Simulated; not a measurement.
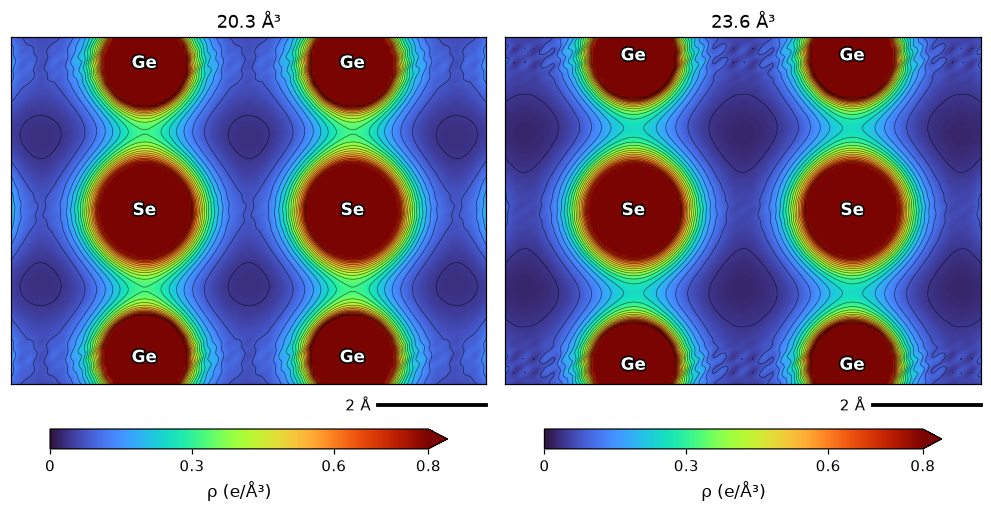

GeSe. The valence charge density (pseudo) of cells scaled evenly to different volumes (given per atom above each panel), on the (011̄) plane of each (indices in the axes of the cell below), at one length scale and on one colour scale.

Started from the rocksalt prototype, which need not be the ambient phase.

These are results of DFT, r2SCAN, plane waves, PAW, not measurements.

The largest cell:

```
CELL_PARAMETERS angstrom
0.00000 2.86711 2.86711
2.86711 0.00000 2.86711
2.86711 2.86711 0.00000
ATOMIC_POSITIONS crystal
Ge 0.00000 0.00000 0.00000
Se 0.50000 0.50000 0.50000
```

| volume (Å³/atom) | Ge–Se contact in the plane (Å) | ρ at its midpoint (e/Å³) | pressure (GPa) | 
| --- | --- | --- | --- |
| 20.27 | 2.727 | 0.328 | 6.9 | 
| 20.90 | 2.755 | ? | ? | 
| 23.57 | 2.867 | 0.260 | −3.3 | 

### What values belong in the row with question marks?

Over the known rows ln ρ falls by 1.66 per Å of Ge–Se distance (the line through the two), which gives 0.313 e/Å³ at 2.755 Å; the calculation gives 0.313 e/Å³. For the pressure, a straight line in volume between the neighbouring rows gives 5.0 GPa; the calculation gives 4.2, lower because pressure rises ever faster on compression.

Time and hardware: 3 timed runs behind this (r2SCAN single point; inputs of 2 atoms) took 1.7 to 1.9 s of wall time each, on 2 threads of AMD EPYC 7R13 (Zen 3). Launch command: `dft run input.yaml --threads 2 --pin off --max-ram 18432MiB --backend cpu --events-out ev --progress --plain --runs-dir out`. The hosts were shared with other jobs. The program was a development build.
